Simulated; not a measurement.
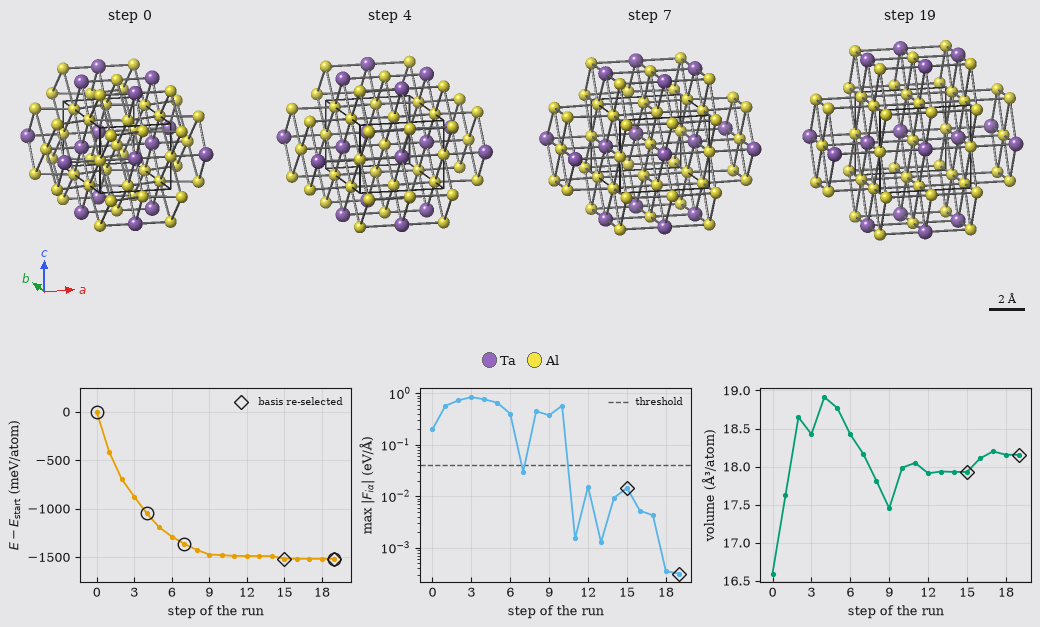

Frames of a relaxation of crystalline TaAl3 (a generated structure, set up in Cmmm) (coarse preliminary run), marked on the history of the run. The picture is a ball-and-stick view of the conventional cell (2 times the calculation's cell), seen slightly off an axis. Lengths and directions refer to the drawn axes.

Level of theory: DFT PBE, scalar-relativistic, plane waves, PAW. Set-up: plane-wave cutoff 420 eV; k-point mesh 4 × 4 × 4; occupations gaussian; smearing width 0.1 eV; no spin polarisation; cell and atoms relaxed; force threshold 0.04 eV/Å; at most 70 steps.

> Describe the path.

The energy falls by 1518 meV per atom in 17 accepted moves (19 points after the start). Largest force component: 0.2 eV/Å at the start, 0.00031 eV/Å at the end. Pressure: 39.16 GPa at the start and −0.01 GPa at the end. At 2 points the geometry stayed and the basis and grid were re-selected for the new cell (energy shift of 26.9 meV per atom at most each time). The largest moves relative to the cell, 0.26 Å, are those of Al atoms. Ta stays in place. The volume changes by +9.4 %, with a 4.286 → 5.498 Å (+28.3 %), b 7.959 → 5.358 Å (−32.7 %), c 3.892 → 4.931 Å (+26.7 %). Some distances before and after: Al–Al 4.752 → 2.680 Å, Al–Ta 3.980 → 2.679 Å, Al–Ta 2.143 → 2.749 Å, Al–Al 3.208 → 2.678 Å. New near contacts form: Al–Ta (3.98 → 2.68 Å). Among the angles between lasting bonds that change: Al–Al–Al 140.4° → 180.0°, Al–Ta–Al 79.0° → 57.0°, Ta–Al–Ta 101.0° → 123.0°. The space group stays Cmmm (No. 65). Energy changes below include the shifts from bases selected anew. From step 0 to 4: Al atoms move most (0.27 Å), volume +14.0 %, energy −1048 meV per atom. From step 4 to 7: Al atoms move most (0.19 Å), volume −3.9 %, energy −315 meV per atom. From step 7 to 19: Al atoms move most (0.10 Å), energy −155 meV per atom.

```json
{"step": "0", "E − E(0), meV/atom": "0.00", "largest force component, eV/Å": "0.1986", "pressure, GPa": "39.16", "volume, Å³/atom": "16.596", "note": ""}
{"step": "1", "E − E(0), meV/atom": "-413.93", "largest force component, eV/Å": "0.5698", "pressure, GPa": "25.42", "volume, Å³/atom": "17.623", "note": ""}
{"step": "2", "E − E(0), meV/atom": "-694.64", "largest force component, eV/Å": "0.7277", "pressure, GPa": "14.85", "volume, Å³/atom": "18.649", "note": ""}
{"step": "3", "E − E(0), meV/atom": "-875.24", "largest force component, eV/Å": "0.8433", "pressure, GPa": "11.60", "volume, Å³/atom": "18.426", "note": ""}
{"step": "4", "E − E(0), meV/atom": "-1048.08", "largest force component, eV/Å": "0.7620", "pressure, GPa": "4.51", "volume, Å³/atom": "18.913", "note": ""}
{"step": "5", "E − E(0), meV/atom": "-1192.24", "largest force component, eV/Å": "0.6554", "pressure, GPa": "1.54", "volume, Å³/atom": "18.769", "note": ""}
{"step": "6", "E − E(0), meV/atom": "-1287.42", "largest force component, eV/Å": "0.4006", "pressure, GPa": "0.58", "volume, Å³/atom": "18.423", "note": ""}
{"step": "7", "E − E(0), meV/atom": "-1362.99", "largest force component, eV/Å": "0.0299", "pressure, GPa": "0.24", "volume, Å³/atom": "18.167", "note": ""}
{"step": "8", "E − E(0), meV/atom": "-1425.31", "largest force component, eV/Å": "0.4490", "pressure, GPa": "0.89", "volume, Å³/atom": "17.817", "note": ""}
{"step": "9", "E − E(0), meV/atom": "-1473.25", "largest force component, eV/Å": "0.3732", "pressure, GPa": "2.95", "volume, Å³/atom": "17.452", "note": ""}
{"step": "10", "E − E(0), meV/atom": "-1479.56", "largest force component, eV/Å": "0.5757", "pressure, GPa": "0.30", "volume, Å³/atom": "17.986", "note": ""}
{"step": "11", "E − E(0), meV/atom": "-1487.36", "largest force component, eV/Å": "0.0015", "pressure, GPa": "-0.61", "volume, Å³/atom": "18.049", "note": ""}
{"step": "12", "E − E(0), meV/atom": "-1488.76", "largest force component, eV/Å": "0.0154", "pressure, GPa": "0.11", "volume, Å³/atom": "17.912", "note": ""}
{"step": "13", "E − E(0), meV/atom": "-1488.93", "largest force component, eV/Å": "0.0013", "pressure, GPa": "0.03", "volume, Å³/atom": "17.936", "note": ""}
{"step": "14", "E − E(0), meV/atom": "-1489.14", "largest force component, eV/Å": "0.0093", "pressure, GPa": "-0.01", "volume, Å³/atom": "17.930", "note": ""}
{"step": "15", "E − E(0), meV/atom": "-1516.00", "largest force component, eV/Å": "0.0145", "pressure, GPa": "1.00", "volume, Å³/atom": "17.930", "note": "same geometry, new basis"}
{"step": "16", "E − E(0), meV/atom": "-1516.89", "largest force component, eV/Å": "0.0052", "pressure, GPa": "0.27", "volume, Å³/atom": "18.107", "note": ""}
{"step": "17", "E − E(0), meV/atom": "-1517.35", "largest force component, eV/Å": "0.0043", "pressure, GPa": "-0.24", "volume, Å³/atom": "18.200", "note": ""}
{"step": "18", "E − E(0), meV/atom": "-1517.47", "largest force component, eV/Å": "0.0003", "pressure, GPa": "-0.01", "volume, Å³/atom": "18.156", "note": ""}
{"step": "19", "E − E(0), meV/atom": "-1517.56", "largest force component, eV/Å": "0.0003", "pressure, GPa": "-0.01", "volume, Å³/atom": "18.156", "note": "same geometry, new basis"}
```

Limits of the set-up: the k-point mesh may be coarse for a cell with partly filled bands.

Cost: the PBE cell relaxation behind this (4 atoms in its input) needed 27 s on one thread of Intel Xeon at 2.7 GHz, with a peak memory of 0.37 GiB. The command was `dft run input.yaml --threads 1 --pin off --max-ram 2560MiB --backend cpu --events-out ev --progress --plain --runs-dir out`. The host was shared, so the time is rough. The program was a development build.
